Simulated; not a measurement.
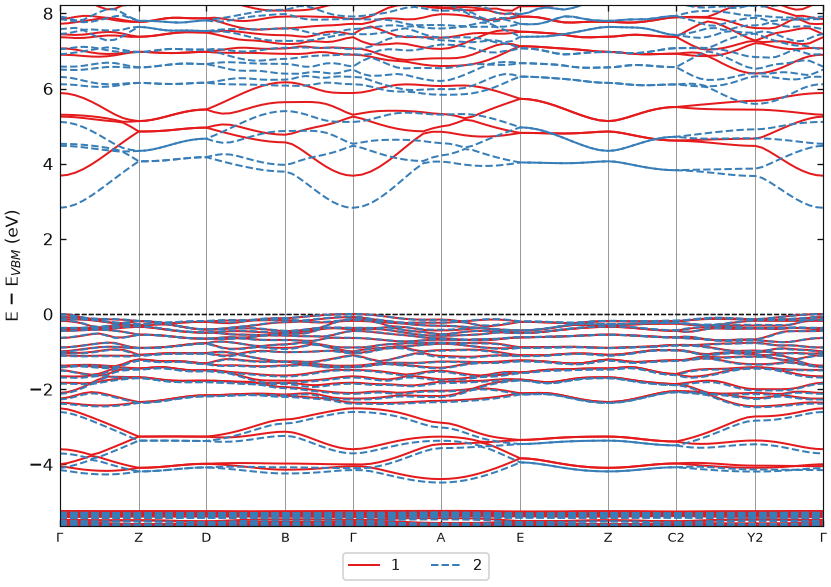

Band structures of ZnBr2, space group P2_1, 12 atoms in the cell, by two methods on the same cell. Each is counted from its own valence-band top.

> Which curve is which? The methods: r2SCAN, LDA.

1 is r2SCAN; 2 is LDA. r2SCAN gives a gap of 3.68 eV along the path and LDA gives a gap of 2.83 eV along the path.

Settings. r2SCAN: DFT r2SCAN, scalar-relativistic, plane waves, PAW, no spin polarisation, 4×4×4 k mesh, 500 eV cutoff, Gaussian smearing of 0.02 eV. LDA: DFT LDA, scalar-relativistic, plane waves, PAW, no spin polarisation, 4×4×4 k mesh, 420 eV cutoff, Gaussian smearing of 0.02 eV.

The structure is an invented one, so it need not be a known or stable phase.

Time and hardware: of two timed runs behind this (inputs of 12 atoms), the shorter took 2.6 min of wall time and the longer 4.4 min, on 4 threads of Arm Neoverse V2. The hosts were shared, and the program was a development build.
